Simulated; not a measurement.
Structure of In:

```cif
data_structure
_symmetry_space_group_name_H-M 'P 1'
_symmetry_Int_Tables_number 1
_cell_length_a 3.0909
_cell_length_b 3.0909
_cell_length_c 3.0909
_cell_angle_alpha 90.000
_cell_angle_beta 90.000
_cell_angle_gamma 90.000
_cell_volume 29.53
loop_
_atom_site_label
_atom_site_type_symbol
_atom_site_fract_x
_atom_site_fract_y
_atom_site_fract_z
_atom_site_occupancy
In1 In 0.00000 0.00000 0.00000 1
```

Structure used: the input geometry of an electronic-structure calculation (not necessarily at equilibrium); the starting structure was generated, so it need not be a known form of this composition.

> Where will the first 5 clear peaks of its neutron PDF lie (peak width σ = 0.08 Å), and from which pairs do they come?

1. 3.09 Å: In–In at 3.09 Å
2. 4.37 Å: In–In at 4.37 Å
3. 5.35 Å: In–In at 5.35 Å
4. 6.18 Å: In–In at 6.18 Å
5. 6.91 Å: In–In at 6.91 Å

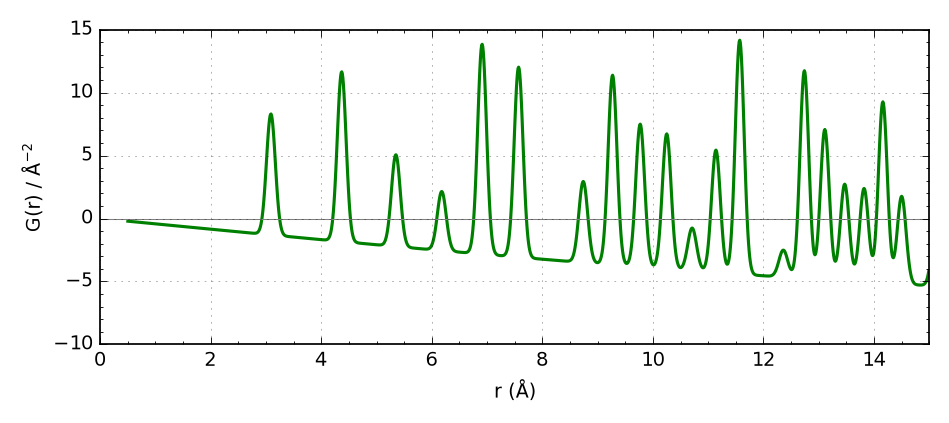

Computed neutron G(r), with each pair weighted by the product of the tabulated coherent neutron scattering lengths (natural isotope mix where the element has one) and a uniform peak width σ = 0.08 Å, damped by exp(−(Q_damp r)²/2) with Q_damp = 0.040 Å⁻¹. No termination ripples are included.

Time and hardware: the run behind this took 3.6 s of wall time on one thread of Intel Xeon Platinum 8259CL (Skylake/Cascade Lake). Launch command: `dft run input.yaml --threads 1 --pin off --max-ram 3584MiB --backend cpu --events-out ev --progress --plain --runs-dir out`. The host was shared with other jobs. The program was a development build.
